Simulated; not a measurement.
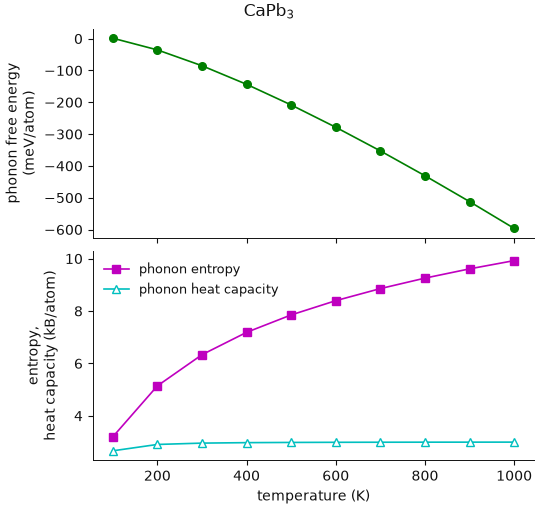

The plot gives the computed phonon free energy, phonon entropy and phonon heat capacity against temperature for CaPb₃, space group Pm-3m (No. 221) (cell built by us, not taken from a database).

Cell as given: a = 4.866 Å, b = 4.866 Å, c = 4.866 Å, α = 90.00°, β = 90.00°, γ = 90.00°; 4 atoms.

How it was computed, with an electronic-structure code: plane-wave density functional theory, PAW datasets, Gaussian smearing 0.15 eV: harmonic lattice thermodynamics at fixed volume from displacements in the supercell given; kB is Boltzmann's constant. Level: PBEsol, no spin polarisation.

PAW set soft_2; wave cutoff 420 eV; k mesh of unit cell 8×8×8; supercell (2, 2, 2).

Question: How does the phonon free energy vary with temperature?

Answer: It falls from 1 meV/atom at temperature 100 K to −596 meV/atom at 1000 K.

Question: Read off the course of the phonon entropy.

Answer: It rises from 3.195 kB/atom at temperature 100 K to 9.924 kB/atom at 1000 K.

Question: Read off the course of the phonon heat capacity.

Answer: It rises from 2.664 kB/atom at temperature 100 K to 2.996 kB/atom at 1000 K.

Question: What does the calculation give for the zero point phonon energy?

Answer: 14.4 meV/atom.

Caveats: a metal or a gap under 0.1 eV, low and unstable modes depend on mesh and smearing.

The PBEsol phonon run behind this took 5.8 min (wall time) on 4 threads of Arm Neoverse V1, with a peak memory of 6.7 GiB. The command was `dft run input.yaml --threads 4 --pin off --max-ram 8192MiB --backend cpu --events-out ev --progress --plain --runs-dir out`. The host was shared, and the program was a development build.
